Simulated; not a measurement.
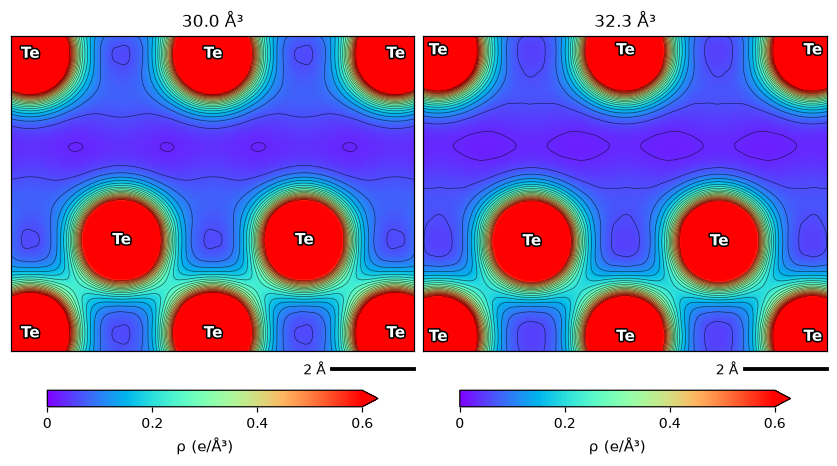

Te. The valence charge density (pseudo) of cells scaled evenly to different volumes (given per atom above each panel), on the (110) plane of each (indices in the axes of the cell below), at one length scale and on one colour scale.

A generated structure, not necessarily the stable one.

These are results of DFT, LDA (PW92), plane waves (420 eV) with PAW, scalar-relativistic, not measurements.

In a PAW calculation such maps are meaningful between the atoms, not at the nuclei.

The largest cell:

```
Te
1.0
     4.03812    0.00000    0.00000
    -2.01906    3.49711    0.00000
     0.00000    0.00000    4.57280
Te
2
Direct
  0.33333 0.66667 0.25000
  0.66667 0.33333 0.75000
```

| volume (Å³/atom) | Te–Te contact in the plane (Å) | ρ at its midpoint (e/Å³) | pressure (GPa) | 
| --- | --- | --- | --- |
| 29.98 | 3.186 | 0.229 | −2.2 | 
| 31.13 | 3.226 | ? | ? | 
| 32.29 | 3.265 | 0.203 | −5.4 | 

Q: Estimate the missing row, and compare with the calculation.

A: Over the known rows ln ρ falls by 1.53 per Å of Te–Te distance (the line through the two), which gives 0.215 e/Å³ at 3.226 Å; the calculation gives 0.216 e/Å³. For the pressure, a straight line in volume between the neighbouring rows gives −3.8 GPa; the calculation gives −4.0.

Run times: 3 timed runs behind this (inputs of 2 atoms) took 3.5 to 4 s of wall time each, on 2 threads of Arm Neoverse V1. The hosts were shared with other jobs. The program was a development build.
